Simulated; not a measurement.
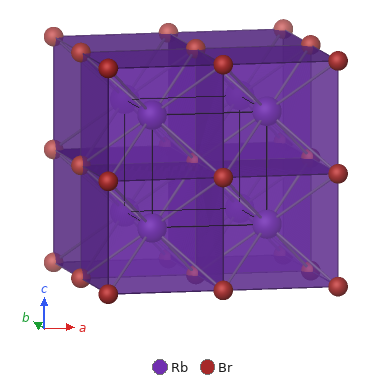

The crystal in a polyhedral representation, seen slightly off an axis. The wireframe shows the conventional unit cell. Some neighbours outside the box are added.

RbBr, space group P4/mmm (No. 123), a = 4.128 Å, b = 4.128 Å, c = 3.983 Å, α = 90.00°, β = 90.00°, γ = 90.00°. The cell started as a structure type filled with these elements by a generator (whether the compound takes this form wasn't checked). The cell was then strained or its atoms displaced on purpose. It went into a calculation with the program.

This one geometry was computed with an electronic-structure code (DFT, plane waves, PAW) at three levels of theory: r2SCAN, HSE06 and PBE. It was relaxed with r2SCAN and then strained.

### How does the band gap change with the level of theory?

PBE: a gap of 4.07 eV, indirect; r2SCAN: a gap of 4.83 eV, indirect; HSE06: a gap of 5.26 eV, indirect.

### Collect the results in a table.

| level | cutoff (eV) | k-mesh of the run's cell | gap (eV) | pressure (GPa) |
| --- | --- | --- | --- | --- |
| r2SCAN | 500 | 6×6×6 | 4.83 | 0.7 |
| HSE06 | 420 | 4×4×4 | 5.26 | 1.1 |
| PBE | 420 | 6×6×6 | 4.07 | 1.5 |

Gaps are taken on the k-mesh, the band path or extra points of each run.

Wall time of the runs with 2 atoms in the input: PBE single point, 2.9 s; r2SCAN single point, 4.7 s; HSE06 single point, 45 s. They ran on 4 threads (processor not recorded). The times give a sense of scale, and aren't a controlled comparison. The program was a development build.
